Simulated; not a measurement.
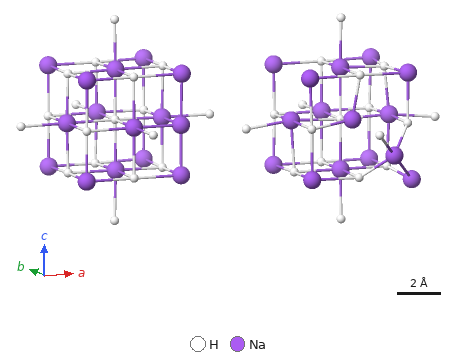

Two geometries of a defect cell of composition H32Na32, drawn at one scale. One is the start of a relaxation, the other its converged end. The picture is a ball-and-stick view of the atoms within 5.0 Å of the atom that moves most (axes of the cell of the calculation (origin shifted)), seen slightly off an axis.

These are results of DFT, PBEsol, PAW, plane waves, not measurements. (plane-wave cutoff 420 eV; k-point mesh 1 × 1 × 1; mesh shifted by (0.25, 0.25, 0.25); no spin polarisation; atoms relaxed in a fixed cell; force threshold 0.03 eV/Å; at most 80 steps)

Question: Which geometry has the lower energy?

Answer: The right one is the relaxed one. After 33 accepted moves (35 points after the start) the energy has fallen by 6.355 eV per cell of the calculation. Largest force component: 1.7 eV/Å at the start, 0.021 eV/Å at the end. The line search rejected the trial step at point 33 of the run, counted from 0. 1 step only repeated the SCF at the same geometry. The forces were under the threshold at step 16, but the run went on from there. The largest moves, 3.29 Å, are those of H atoms. By element the largest moves are H 3.29 Å, Na 2.01 Å. The cell doesn't change. Some distances before and after: H–Na 2.433 → 5.493 Å, H–Na 5.324 → 2.381 Å, H–Na 2.393 → 5.322 Å, H–Na 5.344 → 2.471 Å. New bonds form: H–Na (3.37 → 2.08 Å), H–Na (3.38 → 2.08 Å), H–Na (4.11 → 2.20 Å), H–Na (4.16 → 2.33 Å). Bonds break: H–Na (2.36 → 4.22 Å), H–Na (2.39 → 4.21 Å), H–Na (2.39 → 5.32 Å), H–Na (2.41 → 4.18 Å). Bond angles that change, for instance: H–Na–H 179.1° → 88.4°, H–Na–H 178.6° → 89.9°, H–Na–H 90.4° → 177.9°. The run took 76 s on 8 threads of Intel(R) Xeon(R) 6975P-C, peak memory 1.5 GiB.
